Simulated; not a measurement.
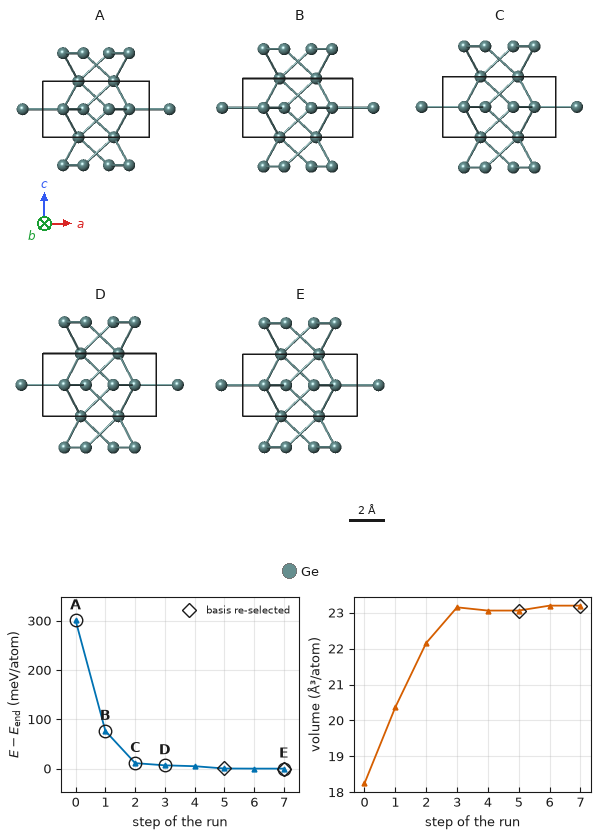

Frames of a relaxation of a crystal of Ge (a generated structure, set up in P6/mmm) (coarse preliminary run), marked on the history of the run. A ball-and-stick model of the cell of the calculation, seen along the b axis.

These are results of an electronic-structure code, DFT PBE, scalar-relativistic, plane waves, PAW, not measurements. Settings: plane-wave cutoff 420 eV; k-point mesh 3 × 3 × 6; occupations gaussian; smearing width 0.1 eV; no spin polarisation; cell and atoms relaxed; force threshold 0.04 eV/Å; at most 70 steps.

### What happens along the run?

The largest moves relative to the cell, 0.011 Å, are those of Ge atoms. Cell: a = b 7.178 → 7.694 Å (+7.2 %), c 3.271 → 3.620 Å (+10.6 %). Volume +27.1 %. Some distances before and after: Ge–Ge 2.419 → 2.639 Å, Ge–Ge 2.362 → 2.521 Å. The space group stays P6/mmm (No. 191). After 5 accepted moves (7 points after the start) the energy has fallen by 301 meV per atom. Largest force component: 1 eV/Å at the start, 0.0091 eV/Å at the end. The pressure goes from 23.63 to 0.01 GPa. At 2 points the geometry stayed and the basis and grid were re-selected for the new cell (energy shift of 4.7 meV per atom at most each time). Cost: 89 s on 1 thread of Arm Neoverse V1 (shared host), peak memory 0.47 GiB. Energy changes below include the shifts from bases selected anew. From step 0 to 1: Ge atoms move most (0.02 Å), volume +11.6 %, energy −224 meV per atom. From step 1 to 2: volume +8.8 %, energy −65.3 meV per atom. From step 2 to 3: Ge atoms move most (0.02 Å), volume +4.5 %, energy −4.5 meV per atom. From step 3 to 7: volume +0.2 %, energy −6.7 meV per atom.
